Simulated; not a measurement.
# NiO: 5 runs along one coordinate

System: NiO (F-43m, 2 atoms in the cell).
Method: Kohn-Sham DFT of a periodic cell, PBE, built-in PAW, spin-polarised.

The 5 runs differ only in the geometry, by an even scaling of the cell at fixed fractional positions. The structure was built on a prototype by a generator; it need not be a known phase.

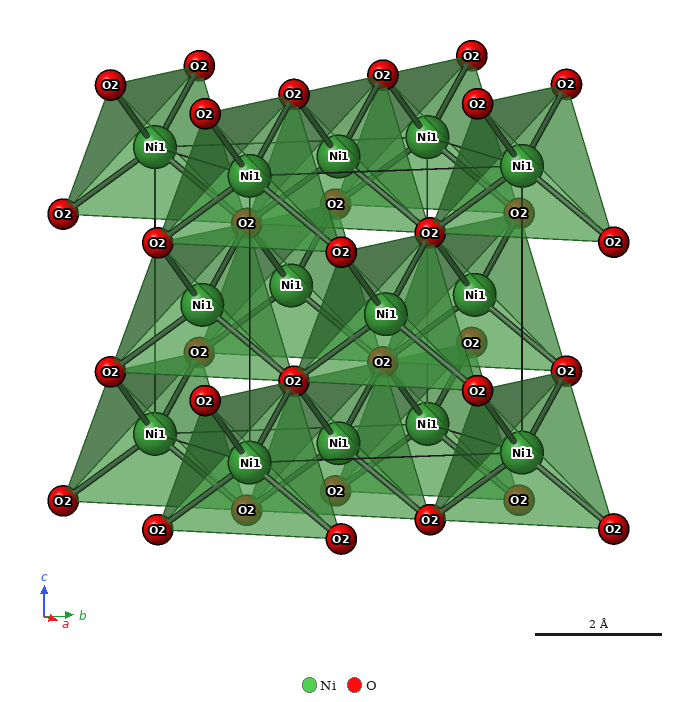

Figure 1. The structure of run 3 (polyhedral view of the cell 4 times as large as that of the calculation, set on its symmetry axes, seen slightly off an axis; polyhedra are completed across the faces of the cell; atoms are numbered from 1 in the order of the input).

### Input of run 3
```yaml
crystal:
  lattice:
    - [0.0, 2.2986717382, 2.2986717382]
    - [2.2986717382, 0.0, 2.2986717382]
    - [2.2986717382, 2.2986717382, 0.0]
  atoms:
    - { symbol: Ni, position: [0.0, 0.0, 0.0], spin: 1.0 }
    - { symbol: O, position: [0.25, 0.25, 0.25] }
hamiltonian:
  xc: pbe
  pseudopotentials: { kind: paw }
magnetization:
  spin_polarized: true
kpoints:
  mp_grid: { grid: [10, 10, 10] }
scf:
  occupations: { method: fermi_dirac, width: 0.05 }
output:
  forces: true
  stress: true
  eigenvalues: true
```

Command:
```bash
dft run input.yaml --threads 2 --pin off --max-ram 5632MiB --backend cpu --events-out ev --progress --plain --runs-dir out
```

Lattice vectors (Å) and fractional positions of run 3:
```
   0.000000    2.298672    2.298672
   2.298672    0.000000    2.298672
   2.298672    2.298672    0.000000
Ni  0.000000  0.000000  0.000000
O   0.250000  0.250000  0.250000
```

Run 4 differs from it as follows:
```diff
-    - [0.0, 2.2986717382, 2.2986717382]
-    - [2.2986717382, 0.0, 2.2986717382]
-    - [2.2986717382, 2.2986717382, 0.0]
+    - [0.0, 2.3135985963, 2.3135985963]
+    - [2.3135985963, 0.0, 2.3135985963]
+    - [2.3135985963, 2.3135985963, 0.0]
```

### Results, with one run withheld

```tsv
run	volume per atom (Å³)	free energy per atom, from the lowest run given (meV)	pressure (GPa)
1	11.193	0.00	0.80
2	11.908	15.47	−7.29
3	12.146	27.94	−9.46
4	12.384	?	?
5	12.622	61.82	−13.15
```

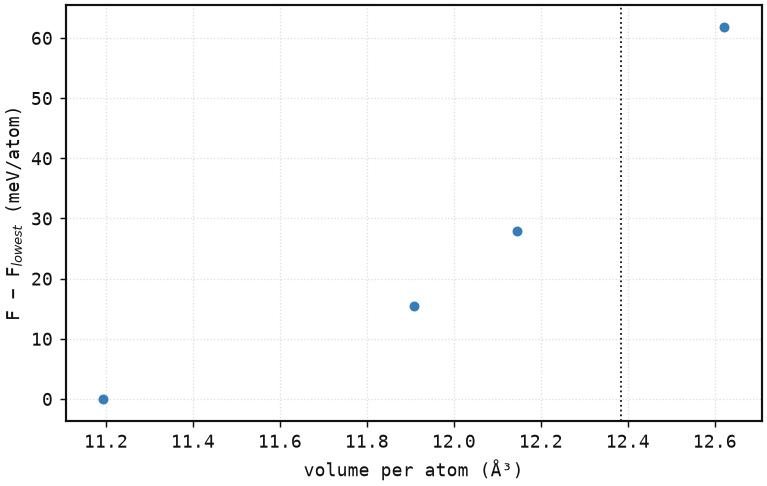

Figure 2. Free energy per atom of the runs given; the dotted line marks run 4.

What should run 4 give?

A quadratic polynomial in V^(−2/3) (the Birch–Murnaghan form), fitted to the 4 runs given, misses them by at most 0.01 meV per atom. With x = V^(−2/3) − 0.19133 Å⁻², it reads F = 17.372 − 4495.3 x + 2.8831e+05 x² (meV per atom). At run 4 it gives 43.50 meV per atom, and the run itself gives 43.48. The slope of the fit gives a pressure −dF/dV of −11.43 GPa there, and the run prints −11.41 GPa. The fit has its minimum at 11.254 Å³ per atom, where V d²F/dV² gives 145 GPa: the bulk modulus at this level, since symmetry fixes the shape and the positions.

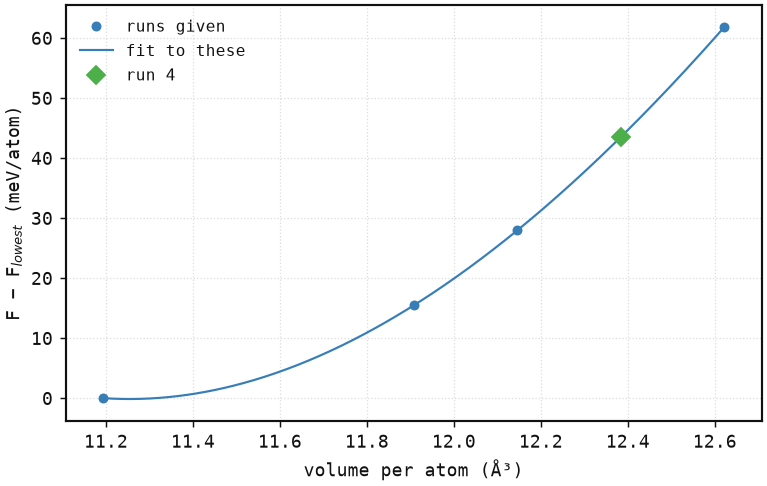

Figure 3. The fit and the withheld run.

### Output, shortened to warnings, some set-up lines, iterations and results (run 4)
```
Basis set: ecut = 420 eV, 531 PW (Γ), exchange–correlation on 48×48×48 points (8 copies of the dense FFT grid, shifted against one another)
Symmetry: 24 space group operations
k-points: 47 of 1000 (time reversal used)
Initial density: superposition of atomic densities (chi_scale 0.1, normalization cell, long waves kept (reshape's long-wave potential 0.00 eV rms))
[...]
SCF iter   1: F=—  HF=-6405.020597 eV  |F-HF|=—  |Δ(HF+E_count)|=         —  Δρ=1.53e-1 (↑7.68e-2 ↓1.53e-1)  dr2=9.73e0  dr2_m=3.69e-1  M=0.651 μB ∫|m|=0.651 μB  β_m=0.30  …
SCF iter   2: F=—  HF=-6405.574396 eV  |F-HF|=—  |Δ(HF+E_count)|=   5.54e-1  Δρ=7.69e-2 (↑7.69e-2 ↓5.78e-2)  dr2=5.45e-1  dr2_m=9.03e-1  M=1.649 μB ∫|m|=1.651 μB  β_m=0.30  …
SCF iter   3: F=—  HF=-6405.722928 eV  |F-HF|=—  |Δ(HF+E_count)|=   1.49e-1  Δρ=7.38e-2 (↑6.42e-2 ↓7.38e-2)  dr2=1.47e-1  dr2_m=1.01e0  M=1.884 μB ∫|m|=1.888 μB  β_m=0.28  …
SCF iter   4: F=—  HF=-6405.434067 eV  |F-HF|=—  |Δ(HF+E_count)|=         —  Δρ=3.54e-2 (↑3.54e-2 ↓2.94e-2)  dr2=2.35e-1  dr2_m=1.78e-1  M=1.801 μB ∫|m|=1.807 μB  β_m=0.65  …
SCF iter   5: F=—  HF=-6405.687672 eV  |F-HF|=—  |Δ(HF+E_count)|=   2.54e-1  Δρ=5.21e-2 (↑2.29e-2 ↓5.21e-2)  dr2=4.68e-1  dr2_m=2.09e-1  M=1.991 μB ∫|m|=2.006 μB  β_m=0.64  …
SCF iter   6: F=—  HF=-6405.768522 eV  |F-HF|=—  |Δ(HF+E_count)|=   8.09e-2  Δρ=2.74e-2 (↑2.74e-2 ↓1.89e-2)  dr2=2.73e-1  dr2_m=2.67e-2  M=1.938 μB ∫|m|=1.950 μB  β_m=0.59  …
SCF iter   7: F=—  HF=-6405.753549 eV  |F-HF|=—  |Δ(HF+E_count)|=   1.50e-2  Δρ=1.22e-2 (↑8.22e-3 ↓1.22e-2)  dr2=5.20e-2  dr2_m=2.37e-3  M=1.990 μB ∫|m|=2.009 μB  β_m=0.48  …
SCF iter   8: F=—  HF=-6405.732390 eV  |F-HF|=—  |Δ(HF+E_count)|=   2.12e-2  Δρ=3.90e-3 (↑3.90e-3 ↓3.02e-3)  dr2=6.08e-3  dr2_m=1.64e-4  M=1.994 μB ∫|m|=2.015 μB  β_m=0.59  …
SCF iter   9: F=—  HF=-6405.730370 eV  |F-HF|=—  |Δ(HF+E_count)|=   2.02e-3  Δρ=9.08e-4 (↑3.78e-4 ↓9.08e-4)  dr2=1.54e-4  dr2_m=3.57e-5  M=1.994 μB ∫|m|=2.015 μB  β_m=0.76  …
SCF iter  10: F=—  HF=-6405.730325 eV  |F-HF|=—  |Δ(HF+E_count)|=   4.54e-5  Δρ=1.73e-4 (↑1.69e-4 ↓1.73e-4)  dr2=1.49e-5  dr2_m=2.85e-6  M=1.994 μB ∫|m|=2.016 μB  β_m=0.81  …
SCF iter  11: F=—  HF=-6405.730388 eV  |F-HF|=—  |Δ(HF+E_count)|=   6.30e-5  Δρ=2.51e-5 (↑1.90e-5 ↓2.51e-5)  dr2=2.15e-7  dr2_m=5.79e-8  M=1.994 μB ∫|m|=2.016 μB  β_m=0.91  …
SCF iter  12: F=—  HF=-6405.730388 eV  |F-HF|=—  |Δ(HF+E_count)|=   1.23e-7  Δρ=8.74e-6 (↑3.63e-6 ↓8.74e-6)  dr2=1.19e-8  dr2_m=6.68e-9  M=1.994 μB ∫|m|=2.016 μB  β_m=0.95  …
SCF iter  13: F=-6405.730388 eV  HF=-6405.730388 eV  |F-HF|=4.94e-10  |Δ(HF+E_count)|=  5.00e-11  Δρ=1.99e-6 (↑4.47e-7 ↓1.99e-6)  dr2=5.18e-10  dr2_m=3.03e-10  M=1.994 μB …
SCF 1 converged in 13 iterations: F = -6405.730388 eV  dr2 = 5.18e-10
SCF converged after 13 iterations
Magnetization: 1.9944 μB (12.9972 up, 11.0028 down)
Absolute magnetization: 2.0163 μB (∫|ρ↑−ρ↓|, with the PAW one-centre terms)
Spin contamination: 0.0067 ħ² per cell (⟨S²⟩ above its minimum at these occupations)
Per-site moments (μB) at R_I (Å): [(1.5166172587570401, 0.8264995029042749), (0.3884277677315343, 0.8264995029042749)]
Free energy (F): -6405.730388 eV
Harris-Foulkes:  -6405.730388 eV  (|F-HF|=4.94e-10)
Internal energy: -6405.716090 eV  (E = F + TS)
E sigma→0 (E₀):  -6405.723239 eV
Entropy (-TS):   -0.014298 eV (-7.149 meV/atom)
Fermi energy:    9.354780 eV
--- Per-component energies (eV) ---
  E_band       = -445.739183
  E_kinetic    = 447.634835
  E_local      = -4701.033755  (includes V_loc(G=0)·N_el)
  E_nonlocal   = 689.910236
  E_hartree    = 1939.934400
  E_xc         = -154.502640
  E_vxc        = -197.998616  (∫ρ·V_xc dr)
  E_paw        = -1789.916174  (= ΣΔE_a)
  E_vpaw       = -564.125401  (= ΣTr[D̂ρ^β])
  E_aug_tail   = 0.002945  (compensation charges beyond the density's cutoff)
  E_ewald      = -2837.745937
  E_smearing   = -0.014298  (= −TS)
  E_closure    = -0.000000  (closes the sum)
  Σ components = -6405.730388   (vs F -6405.730388, Δ=0.00e0)
--- Forces (eV/Å), atoms counted from 1 ---
  atom   1  Ni    -0.00000000     0.00000000     0.00000000
  atom   2  O      0.00000000    -0.00000000     0.00000000
  max |Σ_I F_I| component: 3.24e-17 eV/Å
--- Stress (GPa, compression-positive) ---
      -11.410106       0.000000       0.000000
       -0.000000     -11.410106      -0.000000
        0.000000      -0.000000     -11.410106
  P = ⅓ Tr σ = -11.4101 GPa (-114.101 kbar)
```
